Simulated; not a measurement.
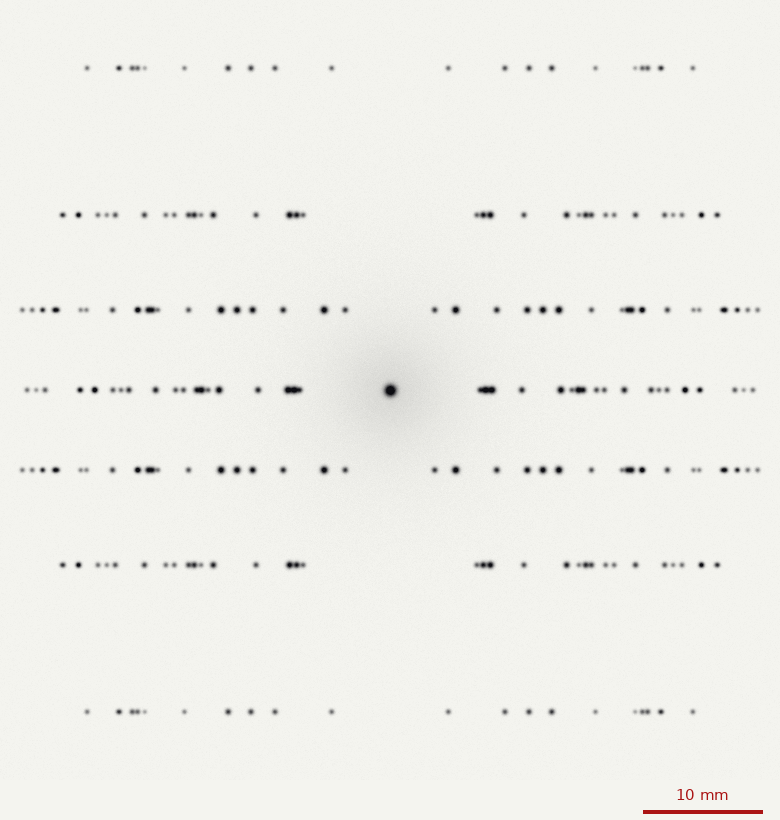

Simulated X-ray rotation photograph: Mo Kα radiation (λ = 0.7107 Å), cylindrical film of radius 28.65 mm unrolled, rotation axis vertical and normal to the beam, kinematic intensities without Lorentz or polarisation factors, the film spanning ±63° about the beam; spots down to d = 0.68 Å.

### What lattice repeat along the rotation axis do the layer lines give?

The first layer line lies 6.8 mm from the equator, so tan ν = 0.236, sin ν = 0.229 and the period is λ/sin ν = 3.10 Å. Further lines follow at 14.8, 27.2 mm.

The crystal is Li, space group P6_3/mmc (No. 194), a = 3.098 Å, c = 5.053 Å (hexagonal axes). Structure: the input geometry of an electronic-structure calculation (not necessarily at equilibrium); the starting structure was generated, so it need not be a known form of this composition.

### About which axis was it rotated?

About [100] (or an equivalent direction), whose length in the conventional cell is 3.098 Å.

Cost: the run behind this (2 atoms in its input) took 13 s (wall time) on one thread of Intel Xeon Platinum 8259CL (Skylake/Cascade Lake). The host was shared with other jobs. The program was a development build.
